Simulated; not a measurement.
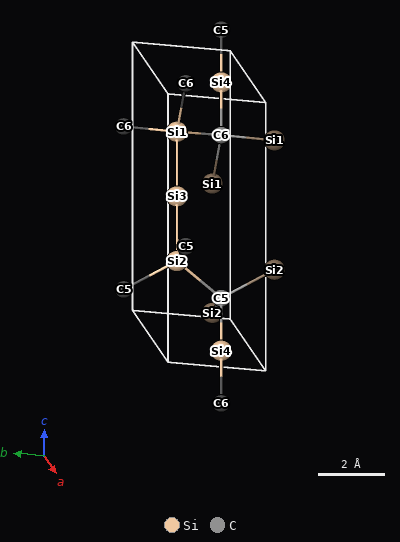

**Figure 1.** The input geometry (ball-and-stick view of the cell of the calculation, seen at an oblique angle; neighbours outside the cell are drawn fainter; atoms are numbered from 1 in the order of the input). An atom can appear more than once, as a periodic image. Near neighbours in the periodic cell (some may lie outside the picture): Si has 3 C at 1.85 Å and 1 Si at 2.38 Å; Si has 2 Si at 2.38 Å; Si has 2 C at 1.94 Å; C has 4 Si at 1.85 to 1.94 Å.

Geometry relaxation, with input and output: Si2C

The run: geometry relaxation of Si2C (6 atoms in the cell). Method and program: DFT PBE, scalar-relativistic, plane waves, PAW, no spin polarisation.

The structure was made by a generator, so it may or may not be a known phase. Figures and captions count atoms from 1; the log counts them from 0 in places.

## The program's output
```
Engine: dft, x86_64-unknown-linux-gnu
Pseudopotentials: kind: paw
Pseudopotential: Si, paw, valence charge 4, recommended cutoff 420 eV (normal), Si.paw
Pseudopotential: C, paw, valence charge 4, recommended cutoff 420 eV (normal), C.paw
Functional definition: PBE
  parameter kappa = 0.804
  parameter beta = 0.06672455060314922
  exchange = pbe_x(kappa = kappa, mu = beta*pi^2/3)
  correlation = pbe_c(beta = beta)
Crystal: 6 atoms, lattice volume = 77.731 Å³
Basis set: ecut = 420 eV, 1497 PW (Γ), exchange–correlation on 48×48×144 points (8 copies of the dense FFT grid, shifted against one another)
Bands: 18, of which v1, the nominal top of the filled ones, is band 12 counted from 1 (11 counted from 0)
Symmetry: 12 space group operations
Space group: P-6m2 (ITA 187), of the structure as read, at distance tolerance 4.3e-5 Å
k-points: 57 of 576 (time reversal used)
Non-local potential: Si, projectors of the file, l = 0: 2, l = 1: 2, l = 2: 2
Non-local potential: C, projectors of the file, l = 0: 2, l = 1: 2, l = 2: 1
PAW form: soft (Blöchl's): semilocal exchange-correlation on the pseudo side does not see the compensation charge
PAW one-centre angular grid: Si, 110 points (default); XC on 64 Gauss nodes
PAW one-centre angular grid: C, 110 points (default); XC on 64 Gauss nodes
Initial density: superposition of atomic densities (neutral atoms: chi_scale 0, normalization atom), corrected by the library's trained network
Initial wavefunctions: pseudopotential atomic-orbital guess
Functional: x = pbe(κ = 0.804, μ = 0.2195149727645171), c = pbe(β = 0.06672455060314922)
SCF iter   1: F=—  HF=-3043.687314 eV  |F-HF|=—  |Δ(HF+E_count)|=         —  Δρ=5.05e-3  dr2=5.66e-2  ethr=1.77e-3  ⟨swp⟩=6.1  Hψ=6245  notcnv=0
preconditioner: auto → none  [metal: Δε(μ)=0.045 eV  Ē_g=9.914 eV  σ=0.100 eV  W_gap=0.25  n_scr=6 (ndim 8)  ℏωp=20.6 eV  f_vac=0.000  D(μ)=1.16/eV (n_scr^D=4)  sad-step TF]
SCF iter   2: F=—  HF=-3043.680806 eV  |F-HF|=—  |Δ(HF+E_count)|=   6.51e-3  Δρ=3.58e-3  dr2=3.53e-2  ethr=2.36e-4  ⟨swp⟩=1.0  Hψ=1483  notcnv=0  defer=1
SCF iter   3: F=—  HF=-3043.670725 eV  |F-HF|=—  |Δ(HF+E_count)|=   1.01e-2  Δρ=1.25e-3  dr2=3.22e-3  ethr=1.47e-4  ⟨swp⟩=2.0  Hψ=1381  notcnv=0  defer=1
SCF iter   4: F=—  HF=-3043.670305 eV  |F-HF|=—  |Δ(HF+E_count)|=   4.20e-4  Δρ=3.94e-4  dr2=6.14e-4  ethr=1.34e-5  ⟨swp⟩=2.6  Hψ=1539  notcnv=0  defer=1
SCF iter   5: F=—  HF=-3043.670244 eV  |F-HF|=—  |Δ(HF+E_count)|=   6.09e-5  Δρ=1.61e-4  dr2=5.61e-5  ethr=2.56e-6  ⟨swp⟩=2.4  Hψ=1232  notcnv=0  defer=1
SCF iter   6: F=—  HF=-3043.670163 eV  |F-HF|=—  |Δ(HF+E_count)|=   8.11e-5  Δρ=5.86e-5  dr2=4.11e-6  ethr=2.34e-7  ⟨swp⟩=1.1  Hψ=1028  notcnv=0  defer=36
SCF iter   7: F=—  HF=-3043.670163 eV  |F-HF|=—  |Δ(HF+E_count)|=   2.56e-7  Δρ=1.21e-5  dr2=2.50e-7  ethr=1.71e-8  ⟨swp⟩=1.3  Hψ=1021  notcnv=0  defer=36
SCF iter   8: F=-3043.670163 eV  HF=-3043.670163 eV  |F-HF|=3.45e-10  |Δ(HF+E_count)|=   9.84e-9  Δρ=1.32e-6  dr2=1.44e-9  ethr=4.17e-10  ⟨swp⟩=12.3  Hψ=6838  notcnv=0
SCF 1 converged in 8 iterations: F = -3043.670163 eV  dr2 = 1.44e-9
  greatest PAW one-centre occupation: 0.655 electrons in one spin orbital (limit 2), on the C atom at site 5 (counted from 0), in its partial waves of l = 0
relax step   1: F+E_penalty+E_count = -3043.67016305 eV  Δ(F+E_penalty+E_count) = +0.000e0 eV  max|allowed force component| = 1.311e-3 eV/Å  Δτ_max = 0.0000 Å  P = +0.009 GPa  Ω = 77.731 Å³  (8 SCF iters, dr2 threshold 1.00e-7 eV, accepted)
Initial density: handed on by an earlier stage of this run
Initial wavefunctions: pseudopotential atomic-orbital guess (no wavefunctions were taken with the density)
iter 1 solved again at ethr=4.19e-7 eV; its pass at ethr=3.10e-3 eV (dr2=1.01e-4 eV) is discarded
SCF iter   1: F=—  HF=-3043.670246 eV  |F-HF|=—  |Δ(HF+E_count)|=         —  Δρ=2.82e-6  dr2=4.92e-9  ethr=4.19e-7  ⟨swp⟩=3.0  Hψ=8803  notcnv=0
eigensolver tolerance schedule: the retry pair's looser diagonalisation over-reported the residual by 20444.12 of it (diagonalisation noise at an unbounded share of the residual, at the tolerance the schedule requests for it); recorded, not acted on — ethr = c·dr2/N_el stays at c = 1.0e-1
preconditioner: auto → none  [metal: Δε(μ)=0.049 eV  Ē_g=9.867 eV  σ=0.100 eV  W_gap=0.26  n_scr=6 (ndim 8)  ℏωp=20.6 eV  f_vac=0.000  D(μ)=1.10/eV (n_scr^D=4)]
SCF iter   2: F=—  HF=-3043.670163 eV  |F-HF|=—  |Δ(HF+E_count)|=   8.27e-5  Δρ=1.54e-6  dr2=2.22e-9  ethr=2.05e-11  ⟨swp⟩=3.2  Hψ=2324  notcnv=0
SCF iter   3: F=—  HF=-3043.670163 eV  |F-HF|=—  |Δ(HF+E_count)|=  1.67e-10  Δρ=9.69e-7  dr2=3.37e-10  ethr=9.24e-12  ⟨swp⟩=1.0  Hψ=1026  notcnv=0
SCF iter   4: F=—  HF=-3043.670163 eV  |F-HF|=—  |Δ(HF+E_count)|=  9.96e-11  Δρ=3.69e-7  dr2=1.82e-10  ethr=1.40e-12  ⟨swp⟩=2.8  Hψ=1655  notcnv=0
iter 5 did not close the SCF: its close was put off for the readings that it lacked (scf_convergence_deferred on its scf_iter line)
SCF iter   5: F=-3043.670163 eV  HF=-3043.670163 eV  |F-HF|=5.91e-12  |Δ(HF+E_count)|=  1.36e-11  Δρ=4.67e-8  dr2=5.06e-12  ethr=1.00e-12  ⟨swp⟩=1.7  Hψ=1228  notcnv=0
SCF iter   6: F=-3043.670163 eV  HF=-3043.670163 eV  |F-HF|=9.09e-13  |Δ(HF+E_count)|=  9.09e-13  Δρ=3.21e-8  dr2=6.64e-13  ethr=1.00e-12  ⟨swp⟩=4.0  Hψ=4113  notcnv=0
SCF 2 converged in 6 iterations: F = -3043.670163 eV  dr2 = 6.64e-13
relax step   2: F+E_penalty+E_count = -3043.67016305 eV  Δ(F+E_penalty+E_count) = -7.922e-10 eV  max|allowed force component| = 1.312e-3 eV/Å  Δτ_max = 0.0000 Å  P = +0.009 GPa  Ω = 77.731 Å³  stress off target by 2.15e-2 GPa  SCF on the basis re-selected at this cell (its energy is not comparable with the rows above)  (6 SCF iters)
```

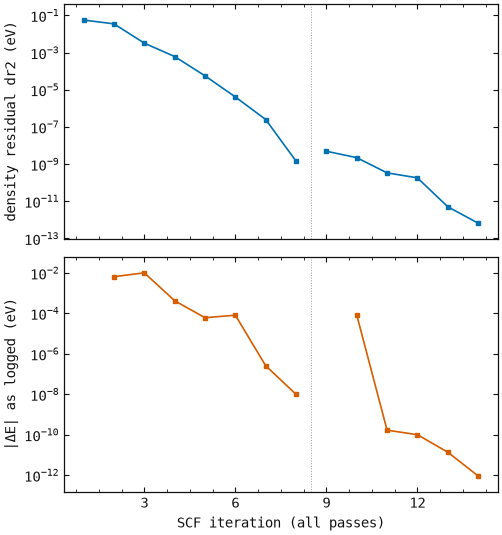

**Figure 2.** Convergence of the self-consistent field: density residual dr2 and size of the energy change against the SCF iteration. The dotted lines part the SCF passes of the relaxation: geometry steps, rejected trials and re-solves on a re-selected basis. The passes take 8 and 6 iterations.

```
basis re-selected at this cell: Δ(F+E_penalty+E_count) = -7.922e-10 eV, ΔP = +0.000 GPa vs the last step (what re-selecting the basis moved, of the pressure what is left beyond the Pulay correction that the steps carried, after the strain that the cell walked since its last selection, with what the two solves' SCF thresholds leave and, on support functions, any second-order correction that the steps lacked; it is no measure of the basis error at this ecutwfc). This SCF's stress stands 2.15e-2 GPa from its target on what of the cell is left free (relax.cell.stress_tol is 5.00e-2 GPa) and its largest allowed force component is 1.31e-3 eV/Å (relax.f_tol is 1.00e-2 eV/Å): within both
SCF converged after 6 iterations
Free energy (F): -3043.670163 eV
Harris-Foulkes:  -3043.670163 eV  (|F-HF|=9.09e-13)
Internal energy: -3043.664668 eV  (E = F + TS)
E sigma→0 (E₀):  -3043.667415 eV
Entropy (-TS):   -0.005495 eV (-0.916 meV/atom)
Fermi energy:    9.271527 eV
--- Per-component energies (eV) ---
  E_band       = 66.245238
  E_kinetic    = 349.244560
  E_local      = -367.827484  (includes V_loc(G=0)·N_el)
  E_nonlocal   = 154.521596
  E_hartree    = 131.784739
  E_xc         = -320.091972
  E_vxc        = -310.609016  (∫ρ·V_xc dr)
  E_paw        = -2248.935914  (= ΣΔE_a)
  E_vpaw       = -22.653935  (= ΣTr[D̂ρ^β])
  E_aug_tail   = 0.000041  (compensation charges beyond the density's cutoff)
  E_ewald      = -742.360233
  E_smearing   = -0.005495  (= −TS)
  E_closure    = -0.000000  (closes the sum)
  Σ components = -3043.670163   (vs F -3043.670163, Δ=0.00e0)
--- Forces (eV/Å), atoms counted from 1 ---
  atom   1  Si     0.00000000    -0.00000000     0.00131152
  atom   2  Si     0.00000000    -0.00000000    -0.00131152
  atom   3  Si     0.00000000     0.00000000     0.00000000
  atom   4  Si    -0.00000000    -0.00000000     0.00000000
  atom   5  C      0.00000000     0.00000000     0.00090727
  atom   6  C      0.00000000     0.00000000    -0.00090727
  max |Σ_I F_I| component: 1.85e-16 eV/Å
--- Stress (GPa, compression-positive) ---
        0.002575      -0.000000       0.000000
       -0.000000       0.002575       0.000000
        0.000000       0.000000       0.021471
  P = ⅓ Tr σ = 0.0089 GPa (0.089 kbar)
--- Band table (eV; the first three rows and the last of 57) ---
  k-point 0: bands = ["-6.6746", "-6.2600", "-2.2936", "0.0865", "0.9649", "6.2398", "7.0609", "7.4162", "7.4162", "7.5044", "7.5044", "12.2370", "14.6950", "14.8726", "14.8726", "15.0015", "15.8378", "15.8378"]
  k-point 1: bands = ["-6.6518", "-6.2940", "-2.0894", "-0.6597", "1.8830", "4.9664", "7.4178", "7.4178", "7.5028", "7.5028", "8.3325", "11.7107", "14.6958", "14.9194", "14.9194", "15.0359", "15.7001", "15.7001"]
  k-point 2: bands = ["-6.6241", "-6.3327", "-1.5973", "-1.4223", "2.9505", "3.7671", "7.4196", "7.4196", "7.5011", "7.5011", "9.3663", "10.9464", "14.6988", "14.9795", "14.9795", "15.0567", "15.5673", "15.5673"]
  k-point 56: bands = ["-2.8570", "-2.5360", "0.5131", "0.5714", "2.1525", "2.3594", "2.9268", "3.6860", "4.5960", "5.6835", "6.8415", "7.5107", "7.5111", "8.7168", "11.1653", "11.8695", "12.3004", "13.7465"]
--- Relaxed structure (1 steps of the walk, 1 accepted, 1 SCFs on fresh bases) ---
  F+E_penalty+E_count = -3043.67016305 eV   max|allowed force component| = 1.312e-3 eV/Å   (the final SCF, on the basis selected at the relaxed cell)
  cell:  # Å, volume = 77.7314 Å³
    - [3.0130888203354003, 2.8867373717808577e-11, 0.0]
    - [-1.5065444101927001, 2.609411462254909, 0.0]
    - [0.0, 0.0, 9.8864840315]
  atoms:
    - { symbol: Si, position: [0.3333333333333333, 0.6666666666666667, 0.7410148919] }
    - { symbol: Si, position: [0.3333333333333333, 0.6666666666666667, 0.2589851081] }
    - { symbol: Si, position: [0.3333333333333333, 0.6666666666666667, 0.5] }
    - { symbol: Si, position: [0.6666666666666666, 0.33333333333333326, 0.0] }
    - { symbol: C, position: [0.6666666666666666, 0.33333333333333326, 0.19636915300000002] }
    - { symbol: C, position: [0.6666666666666666, 0.33333333333333326, 0.803630847] }
```

## Trajectory as extended XYZ (Å, eV, eV/Å), 2 frames, from step=1 to step=2
```
6
Lattice="3.0131 0.0000 0.0000 -1.5065 2.6094 0.0000 0.0000 0.0000 9.8865" Properties=species:S:1:pos:R:3:forces:R:3 step=1 energy=-3043.67016 pressure_GPa=0.01
Si    0.0000    1.7396    7.3260    0.0000   0.0000   0.0013
Si    0.0000    1.7396    2.5605    0.0000   0.0000  -0.0013
Si    0.0000    1.7396    4.9432    0.0000   0.0000   0.0000
Si    1.5065    0.8698    0.0000    0.0000   0.0000   0.0000
C     1.5065    0.8698    1.9414    0.0000   0.0000   0.0009
C     1.5065    0.8698    7.9451    0.0000   0.0000  -0.0009
6
Lattice="3.0131 0.0000 0.0000 -1.5065 2.6094 0.0000 0.0000 0.0000 9.8865" Properties=species:S:1:pos:R:3:forces:R:3 step=2 energy=-3043.67016 pressure_GPa=0.01
Si    0.0000    1.7396    7.3260    0.0000   0.0000   0.0013
Si    0.0000    1.7396    2.5605    0.0000   0.0000  -0.0013
Si    0.0000    1.7396    4.9432    0.0000   0.0000   0.0000
Si    1.5065    0.8698    0.0000    0.0000   0.0000   0.0000
C     1.5065    0.8698    1.9414    0.0000   0.0000   0.0009
C     1.5065    0.8698    7.9451    0.0000   0.0000  -0.0009
```

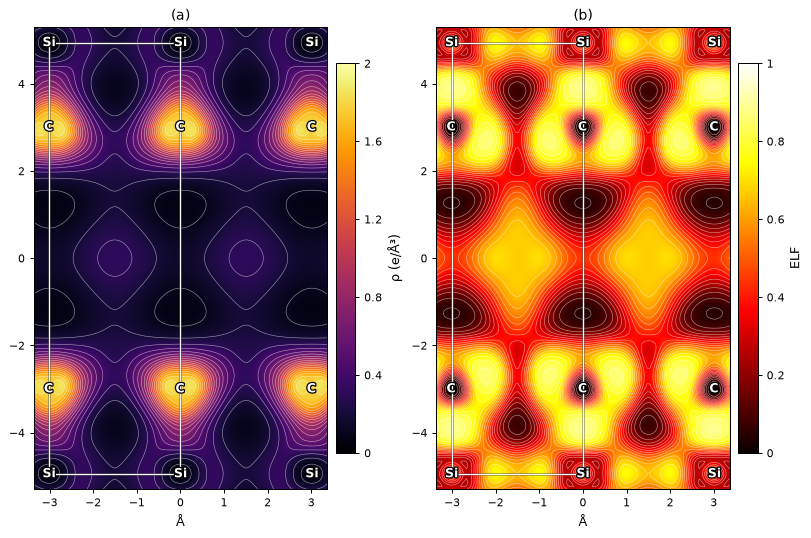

**Figure 3.** (a) valence electron density; (b) electron localisation function on the (010) plane of the conventional cell. Away from the nuclei the density in this plane falls to 0.07 e/Å³ at its lowest. The plotted fields are those of the smooth pseudo-waves, so they aren't physical inside the PAW spheres.

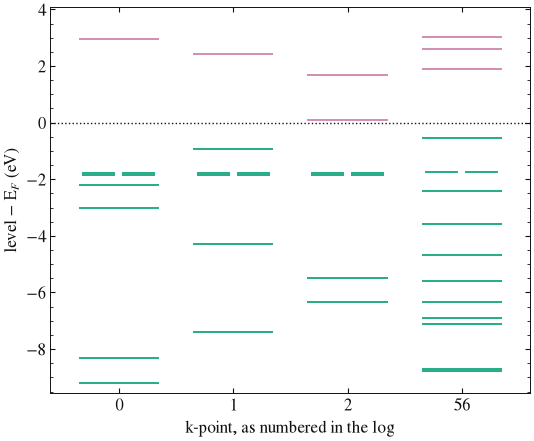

**Figure 4.** Kohn–Sham levels near the Fermi level (dotted) at the few k-points that the log prints; levels within 0.02 eV of each other stand side by side. The system is metallic on the full mesh.

The run was set up as follows.

## Input
```yaml
crystal:
  lattice:
    - [3.0130888203, 0.0, 0.0]
    - [-1.5065444102, 2.6094114623, 0.0]
    - [0.0, 0.0, 9.8864840315]
  atoms:
    - { symbol: Si, position: [0.3333333333, 0.6666666667, 0.7410148919] }
    - { symbol: Si, position: [0.3333333333, 0.6666666667, 0.2589851081] }
    - { symbol: Si, position: [0.3333333333, 0.6666666667, 0.5] }
    - { symbol: Si, position: [0.6666666667, 0.3333333333, 0.0] }
    - { symbol: C, position: [0.6666666667, 0.3333333333, 0.196369153] }
    - { symbol: C, position: [0.6666666667, 0.3333333333, 0.803630847] }
basis:
  ecutwfc: 420
kpoints:
  mp_grid: { grid: [12, 12, 4] }
hamiltonian:
  xc: pbe
scf:
  occupations: { method: gaussian, width: 0.1 }
output:
  forces: true
  stress: true
  eigenvalues: true
  write_density: true
  write_potential: true
  elf: true
  volumetric_format: npy
relax:
  adjacent_minimum: "off"
  f_tol: 0.01
  max_steps: 80
  cell: { stress_tol: 0.05 }
```

Launch command:
```bash
dft run input.yaml --threads 1 --pin off --max-ram 2560MiB --backend cpu --events-out ev --progress --plain --runs-dir out
```

## Key numbers

```json
{"quantity": "outcome", "value": "converged"}
{"quantity": "space group (tolerance 0.01 Å)", "value": "P-6m2 (187)"}
{"quantity": "electrons treated", "value": "24"}
{"quantity": "free energy", "value": "−3043.6702 eV"}
{"quantity": "Fermi energy", "value": "9.272 eV"}
{"quantity": "gap on the k-point mesh", "value": "none (metallic)"}
{"quantity": "pressure", "value": "0.01 GPa"}
{"quantity": "final volume", "value": "77.73 Å³"}
{"quantity": "largest force (length of the vector) at the end", "value": "0.001 eV/Å"}
{"quantity": "final cell", "value": "a = 3.013 Å, b = 3.013 Å, c = 9.886 Å, α = 90.00°, β = 90.00°, γ = 120.00°"}
{"quantity": "hardware", "value": "1 thread of Intel Xeon @ 2.50GHz (Skylake/Cascade Lake), 189 GiB of memory available, shared host"}
{"quantity": "wall time", "value": "33 s"}
{"quantity": "peak memory", "value": "0.38 GiB"}
```
